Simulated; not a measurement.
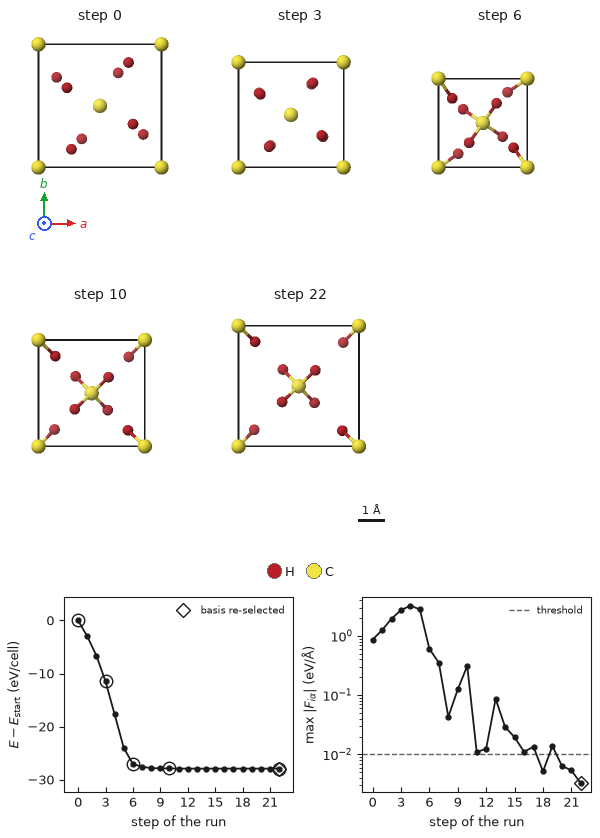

Frames of a relaxation of crystalline H4C (built on the Pd4S-114 type type), marked on the history of the run. Style: ball-and-stick. Shown: the cell of the calculation, along the c axis.

Level of theory: DFT, PBEsol, plane waves, PAW. (plane-wave cutoff 420 eV; k-point mesh 4 × 4 × 4; occupations fermi dirac; smearing width 0.03 eV; no spin polarisation; cell and atoms relaxed; force threshold 0.01 eV/Å; at most 120 steps)

> What happens along the run?

Over 21 accepted moves (22 points after the start) the energy falls by 27.904 eV per cell of the calculation. Largest force component: 0.87 eV/Å at the start, 0.0032 eV/Å at the end. Pressure: −21.25 GPa at the start and −0.04 GPa at the end. The SCF was repeated once at an unchanged geometry on a basis and grid sized afresh for the cell, which shifted the energy by 8.8 meV per cell of the calculation at most. The largest moves relative to the cell, 1.15 Å, are those of H atoms. C stays in place. The drawn cell changes as follows: a = b 4.815 → 4.715 Å (−2.1 %), c 5.257 → 5.139 Å (−2.2 %); the volume changes by −6.3 %. Some distances before and after: C–H 2.194 → 1.099 Å. New near contacts form, among them: C–H (2.19 → 1.10 Å). The space group stays P-42_1c (No. 114). The run took 20 s on 4 threads of Arm Neoverse V1 (shared host), peak memory 0.42 GiB. Energy changes below include the shifts from bases selected anew. From step 0 to 3: H atoms move most (0.22 Å), volume −34.8 %, energy −11.469 eV per cell of the calculation. From step 3 to 6: H atoms move most (0.37 Å), volume −31.0 %, energy −15.584 eV per cell of the calculation. From step 6 to 10: H atoms move most (0.30 Å), volume +71.6 %, energy −0.820 eV per cell of the calculation. From step 10 to 22: H atoms move most (0.14 Å), volume +21.3 %, energy −30.2 meV per cell of the calculation.

Limits of the set-up: without a dispersion correction the spacing of layers or molecules that only dispersion holds together is unreliable.
